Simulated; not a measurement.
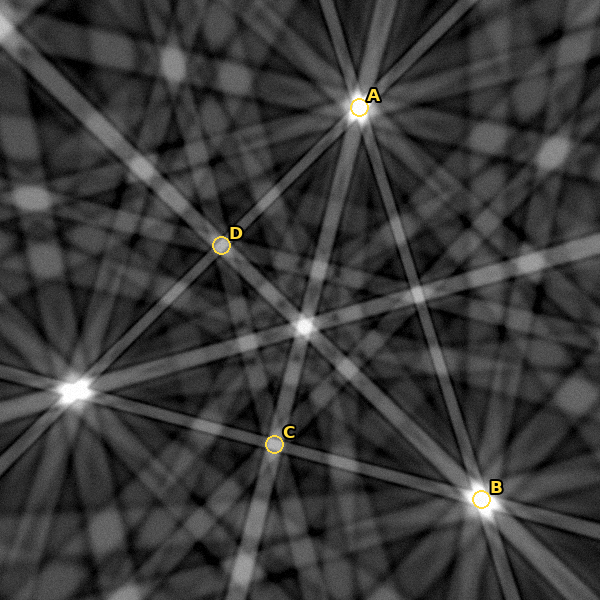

Simulated Kikuchi (electron backscatter) pattern at 20 kV: kinematic bands of width 2θ(Bragg) in gnomonic projection, seen from the camera side; the frame spans ±42° from its centre. Crystal: Pd, space group Fd-3m (No. 227), a = 5.871 Å. Structure: the input geometry of an electronic-structure calculation (not necessarily at equilibrium); the starting structure was generated, so it need not be a known form of this composition.

Pole A is [011] and pole B is [110].

Index the poles C and D.

C is [211], 54.7° from A and 30.0° from B. D is [112], 30.0° from A and 54.7° from B.

Which band joins A and B, and how wide is it?

It comes from the planes common to both zones. The strongest order is 1 -1 1 with d = 3.389 Å, so the band is 2θ = 1.5° wide (λ = 0.0859 Å). Other orders of the same planes (3 -3 3) lie on the same centre line with other widths.

Time and hardware: the calculation behind this (2 atoms in its input) needed 7.9 s of wall time on 2 threads (processor not recorded). The program was a development build.
